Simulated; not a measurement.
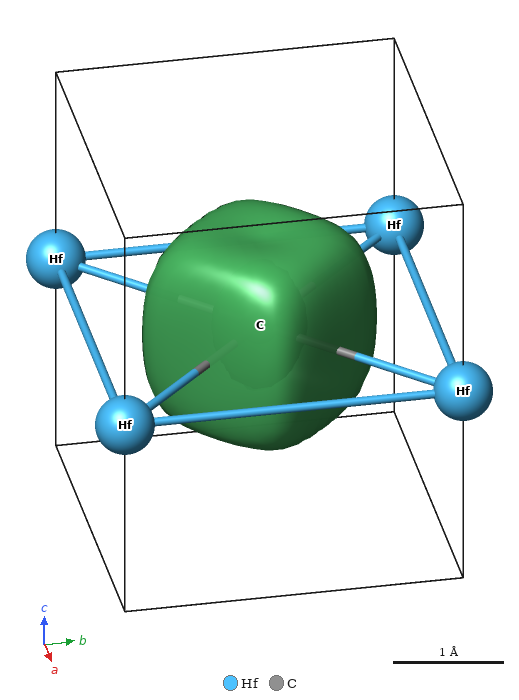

Figure 1: HfC. Isosurface of the electron localisation function at 0.65 (green), seen at an oblique angle. Only the valence region is drawn (cores and ρ < 0.01 e/Å³ removed). Sticks mark near contacts.

Space group P4/mmm; a structure generated by program, which may or may not match a known phase.

These are results of DFT PBE, scalar-relativistic, plane waves, PAW, not measurements.

```
Hf C
1.0
     3.14684    0.00000    0.00000
     0.00000    3.14684    0.00000
     0.00000    0.00000    3.90706
Hf C
1 1
Direct
  0.00000 0.00000 0.50000
  0.50000 0.50000 0.50000
```

> What do the ELF domains correspond to?

The surface consists of one region wrapped around C (its valence shell), counted in one cell of 2 atoms. Regions shared between cells count once. Along the contacts the grid gives the following. Hf–C (2.23 Å): the ELF peaks at about 0.80 in the valence shell of C, 0.7 Å from its nucleus, and is about 0.25 at the midpoint; no shared electron pair shows on this line. Hf–Hf (3.15 Å): the ELF is about 0.30 at the midpoint (no shared electron pair shows on this line).

Cost: the PBE cell relaxation behind this (2 atoms in its input) took 6.7 min on one thread of Arm Neoverse V1, with a peak memory of 0.61 GiB. The command was `dft run input.yaml --threads 1 --pin off --max-ram 2560MiB --backend cpu --events-out ev --progress --plain --runs-dir out`. The host was shared with other jobs. The program was a development build.
